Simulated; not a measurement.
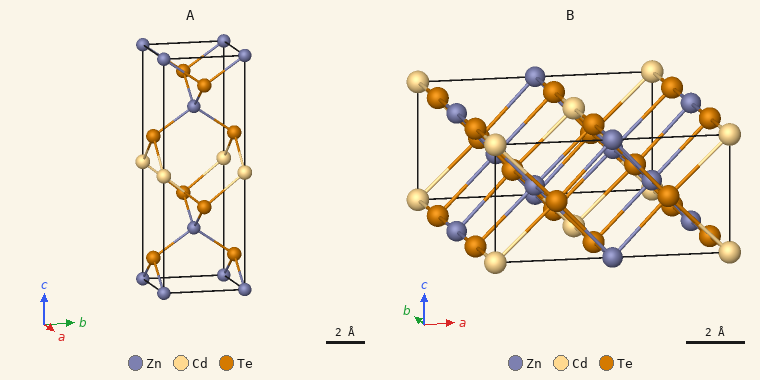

Two structures of Zn₃CdTe₄, each relaxed to rest (conventional cells in solid outline, small ones repeated, not to one scale). Method: DFT PBE, scalar-relativistic, plane waves, PAW, without spin polarisation.

### Name structures A and B.

A: 8 atoms a cell on a primitive tetragonal lattice, P-4m2. B: 16 atoms a cell on a base-centred orthorhombic lattice, Cmmm.

### Which has the lower energy, and by how much?

A is lower, by 271 meV/atom at this level of theory (energies at zero smearing). Volumes: A 31.1, B 25.2 Å³/atom.

One or both may be structure types tried for this composition rather than known phases.

Run times: of two timed runs behind this (PBE cell relaxation), the shorter took 3.9 min of wall time and the longer 8.2 min, on one thread of Intel Xeon Platinum 8259CL (Skylake/Cascade Lake). Shared hosts; development build.
